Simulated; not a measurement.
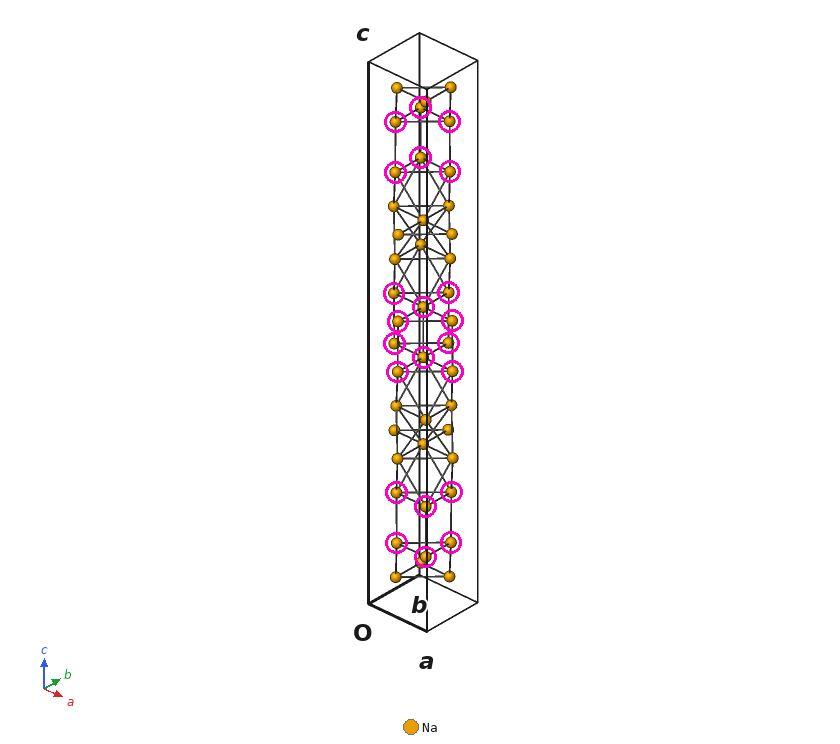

One unit cell; the ringed atoms, with their copies on corners, edges and faces, form one crystallographic orbit. Crystal: Na, the geometry relaxed with DFT r2SCAN, scalar-relativistic, plane waves, PAW; the starting structure was generated, so it need not be a known form of this composition. The drawing is computed from the coordinates (standard cell, symmetry found to 0.002 Å).

a = 7.123 Å, b = 7.123 Å, c = 37.095 Å, α = 90.00°, β = 90.00°, γ = 120.00°; space group R-3m, No. 166, hexagonal axes.

Which Wyckoff position do the ringed atoms fill?

Answer. Na on 18h, site symmetry .m: 36 operations a cell over 2 that keep the site give 18 atoms, with 2 free parameters.

One of them lies at (0.168, 0.832, 0.880). List the coordinates of all.

Answer. (0.168, 0.832, 0.880); (0.168, 0.335, 0.880); (0.665, 0.832, 0.880); (0.166, 0.834, 0.787); (0.669, 0.834, 0.787); (0.166, 0.331, 0.787); (0.834, 0.166, 0.213); (0.834, 0.669, 0.213); (0.331, 0.166, 0.213); (0.832, 0.168, 0.120); (0.335, 0.168, 0.120); (0.832, 0.665, 0.120); (0.501, 0.499, 0.546); (0.501, 0.002, 0.546); (0.998, 0.499, 0.546); (0.499, 0.501, 0.454); (0.002, 0.501, 0.454); (0.499, 0.998, 0.454).

Cost: the r2SCAN cell relaxation behind this (12 atoms in its input) took 12 min of wall time on 4 threads (processor not recorded). The program was a development build.
